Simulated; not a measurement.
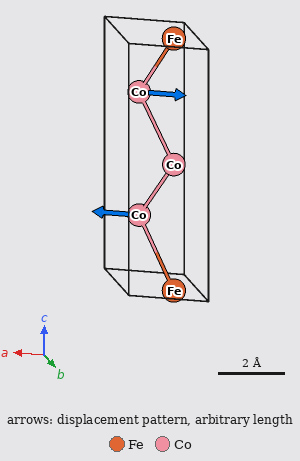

One vibrational mode of solid FeCo$_{3}$ (a generated structure) at the zone centre. The blue arrows are the displacements of the atoms (eigenvector over the root of the mass), of arbitrary overall length and sign. A ball-and-stick model of the cell of the calculation, seen from a free direction.

Method: DFT PBE, scalar-relativistic, plane waves, PAW. (plane-wave cutoff 420 eV; k-point mesh 24 × 24 × 6; occupations gaussian; smearing width 0.2 eV; collinear spin)

The frequencies depend somewhat on the k-mesh and the smearing.

Q: What mode is this, and where does it lie in the spectrum?

A: This is the E″ mode (doubly degenerate; one member of the set is drawn) at 2.52 THz, optical level 2 of 6, counted from below, Raman-active by symmetry. The Fe and Co (1d) atoms stay at rest; atoms of one kind move against one another, with no net shift of their sublattice.

Timing: the PBE phonon run behind this took 33 min of wall time on 4 threads of Intel Xeon at 2.7 GHz, with a peak memory of 5.8 GiB. The host was shared with other jobs. The program was a development build.
